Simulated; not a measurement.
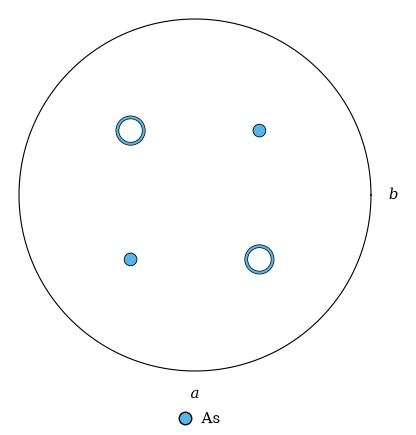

For ThAs, the input geometry of an electronic-structure calculation (not necessarily at equilibrium); the starting structure was generated, so it need not be a known form of this composition: directions from one thorium atom at (0, 0, 0) to its bonded neighbours, in stereographic projection down c (filled: above the plane of the page or in it, open: below). All values are computed from the atomic coordinates in the standard setting (tolerance 0.002 Å).

Neighbours are counted up to 3.77 Å for As.

```yaml
crystal:
  lattice:
    - [6.80035, 0.00000, 0.00000]
    - [0.00000, 6.80035, 0.00000]
    - [0.00000, 0.00000, 6.80035]
  atoms:
    - { symbol: Th, position: [0.00000, 0.00000, 0.00000] }
    - { symbol: As, position: [0.25000, 0.25000, 0.75000] }
    - { symbol: Th, position: [0.00000, 0.50000, 0.50000] }
    - { symbol: As, position: [0.25000, 0.75000, 0.25000] }
    - { symbol: Th, position: [0.50000, 0.00000, 0.50000] }
    - { symbol: As, position: [0.75000, 0.25000, 0.25000] }
    - { symbol: Th, position: [0.50000, 0.50000, 0.00000] }
    - { symbol: As, position: [0.75000, 0.75000, 0.75000] }
```

How many neighbours are there, and at what angles?

Answer. 4: 4 As at 2.94 Å. Angles between bonds: 109° (6×).

What is the site's symmetry in the crystal?

Answer. Point group -43m (Td), order 24: three −4 axes, four threefold axes, six mirror planes. In No. 216, F-43m this is Wyckoff position 4a.

Cost: the PBE single point behind this (2 atoms in its input) needed 1.6 s (wall time) on 4 threads (processor not recorded). The program was a development build.
